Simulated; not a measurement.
## Electronic structure of BaTaO₃ in real space

Input

```
crystal:
  lattice:
    - [4.1164736642, 0.0, 0.0]
    - [0.0, 4.1164736642, 0.0]
    - [0.0, 0.0, 4.1164736642]
  atoms:
    - { symbol: Ba, position: [0.0, 0.0, 0.0] }
    - { symbol: Ta, position: [0.5, 0.5, 0.5] }
    - { symbol: O, position: [0.5, 0.0, 0.5] }
    - { symbol: O, position: [0.5, 0.5, 0.0] }
    - { symbol: O, position: [0.0, 0.5, 0.5] }
basis:
  ecutwfc: 420
kpoints:
  mp_grid: { grid: [10, 10, 10] }
hamiltonian:
  xc: pbe
scf:
  occupations: { method: gaussian, width: 0.1 }
output:
  forces: true
  stress: true
  eigenvalues: true
  write_density: true
  write_potential: true
  elf: true
  volumetric_format: npy
relax:
  adjacent_minimum: "off"
  f_tol: 0.01
  max_steps: 80
  cell: { stress_tol: 0.05 }
```

Launched as:

```sh
dft run input.yaml --threads 1 --pin off --max-ram 2560MiB --backend cpu --events-out ev --progress --plain --runs-dir out
```

Below, planes, directions and counts refer to the conventional cell (a = 4.12 Å, b = 4.12 Å, c = 4.12 Å, α = 90.00°, β = 90.00°, γ = 90.00°).

The fields are those of the relaxed geometry.

Space group Pm-3m; a structure generated by program, which may or may not match a known phase; computed without spin polarisation.

The calculation used DFT PBE, scalar-relativistic, plane waves, PAW.

In a PAW calculation such maps are meaningful between the atoms, not at the nuclei.

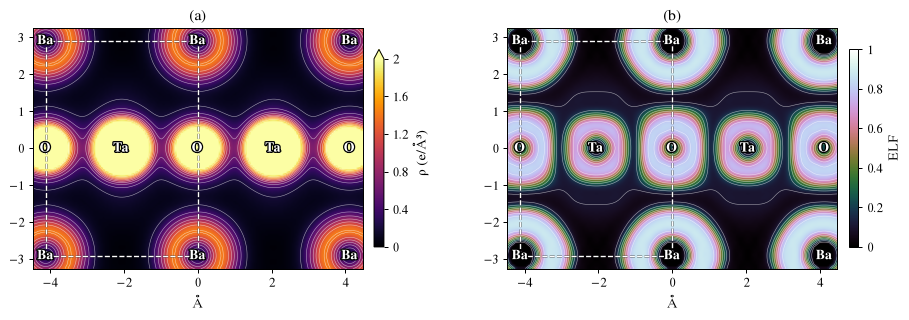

Figure 1. (a) valence pseudo-density; (b) electron localisation function on the (11̄0) plane of the conventional cell.

**Interpret the plot.**

Atoms in the plane: Ba, Ta and O. Ta–O (2.06 Å): ρ is about 0.71 e/Å³ halfway; the ELF peaks at about 0.80 in the valence shell of O, 0.6 Å from its nucleus, and drops to about 0.15 between the two atoms: no shared electron pair shows on this line. Ba–O (2.91 Å): the density is about 0.16 e/Å³ at the midpoint; the ELF is about 0.10 at the midpoint: no localised pair shows between them. Between the atoms the lowest density in this plane is 0.03 e/Å³. The features right at Ba and Ta lie inside the PAW spheres, where the map follows smoothed inner orbitals and isn't to be read closely.

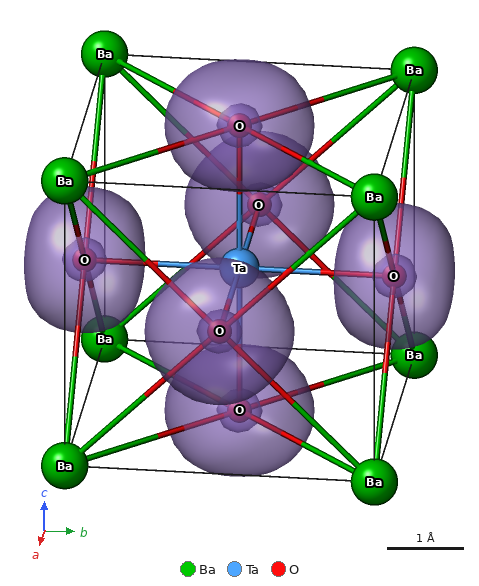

Figure 2. Isosurface of the electron localisation function at 0.6 (purple), seen at an oblique angle. Only the valence region is drawn (cores and ρ < 0.01 e/Å³ removed). Sticks mark near contacts.

**Where are the electrons localised?**

The ELF exceeds this value in three regions wrapped around O (the valence shell of each), counted in one cell of 5 atoms. Any copies at cell faces, edges or corners count once.

**Does the calculation make it a metal, or give it a gap?**

It has no gap at the Fermi level in this calculation; for some compounds with open d or f shells that is a failure of the functional, or of the magnetic order tried, and not a property.

The PBE cell relaxation behind this (5 atoms in its input) took 14 s on one thread of Intel Xeon 6975P-C (Granite Rapids), with a peak memory of 0.48 GiB. The host was shared with other jobs. The program was a development build.
